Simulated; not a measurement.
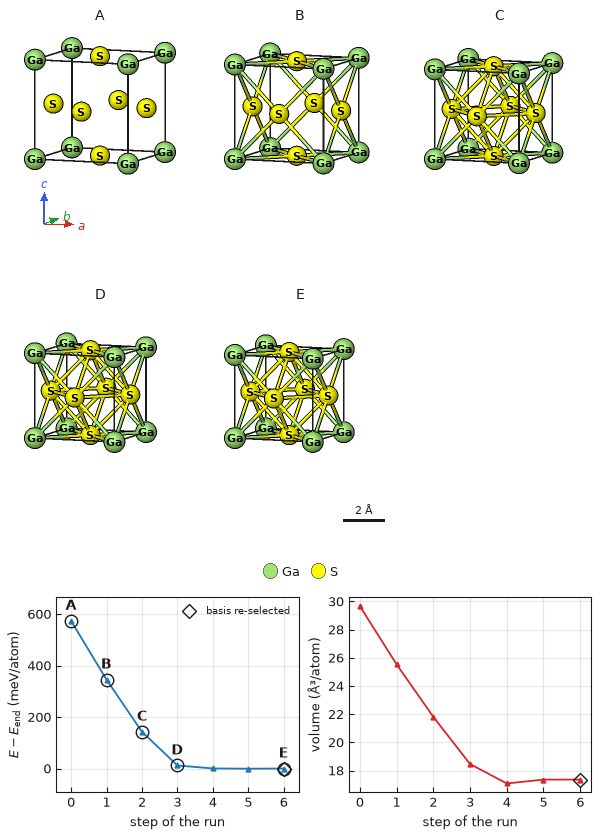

Frames of a relaxation of a crystal of GaS$_{3}$ (a generated structure, set up in Pm-3m) (coarse preliminary run), marked on the history of the run. A ball-and-stick model of the cell of the calculation, seen slightly off an axis.

Level of theory: DFT PBE, scalar-relativistic, plane waves, PAW.

Input file:
```yaml
crystal:
  lattice:
    - [4.91433493, 0.0, 0.0]
    - [0.0, 4.91433493, 0.0]
    - [0.0, 0.0, 4.91433493]
  atoms:
    - { symbol: Ga, position: [0.0, 0.0, 0.0] }
    - { symbol: S, position: [0.5, 0.5, 0.0] }
    - { symbol: S, position: [0.5, 0.0, 0.5] }
    - { symbol: S, position: [0.0, 0.5, 0.5] }
basis:
  ecutwfc: 420
kpoints:
  mp_grid: { grid: [4, 4, 4] }
hamiltonian:
  xc: pbe
scf:
  occupations: { method: gaussian, width: 0.1 }
  lower_state_search: "off"
output:
  forces: true
  stress: true
  eigenvalues: true
relax:
  adjacent_minimum: "off"
  f_tol: 0.04
  max_steps: 70
  cell: { stress_tol: 0.4 }
```

Run as
```bash
dft run input.yaml --threads 1 --pin off --max-ram 2560MiB --backend cpu --events-out ev --progress --plain --runs-dir out
```

**Describe the path.**

The energy falls by 574 meV per atom in 5 accepted moves (6 points after the start). All forces vanish by symmetry, so only the cell relaxes. The pressure goes from −8.49 to −0.02 GPa. At 1 point the geometry stayed and the basis and grid were re-selected for the new cell (energy shift of 0.6 meV per atom at most each time). No atom moves by more than 0.005 Å relative to the cell. The volume changes by −41.5 %, with a = b = c 4.914 → 4.110 Å (−16.4 %). Some distances before and after: Ga1–S2 3.475 → 2.906 Å, S2–S3 3.475 → 2.906 Å. The space group stays Pm-3m (No. 221). Cost: 6.6 s on 1 thread of Intel(R) Xeon(R) 6975P-C (Granite Rapids), on a shared host, peak memory 0.38 GiB. Energy changes below include the shifts from bases selected anew. From step 0 to 1: volume −13.9 %, energy −228 meV per atom. From step 1 to 2: volume −14.6 %, energy −203 meV per atom. From step 2 to 3: volume −15.3 %, energy −131 meV per atom. From step 3 to 6: volume −6.0 %, energy −11.9 meV per atom.

| step | E − E(0), meV/atom | pressure, GPa | volume, Å³/atom | note |
| --- | --- | --- | --- | --- |
| 0 | 0.00 | -8.49 | 29.671 |  |
| 1 | -228.07 | -9.00 | 25.540 |  |
| 2 | -430.81 | -8.09 | 21.811 |  |
| 3 | -561.76 | -3.37 | 18.464 |  |
| 4 | -573.39 | 1.04 | 17.084 |  |
| 5 | -574.24 | -0.01 | 17.358 |  |
| 6 | -573.68 | -0.02 | 17.358 | same geometry, new basis |
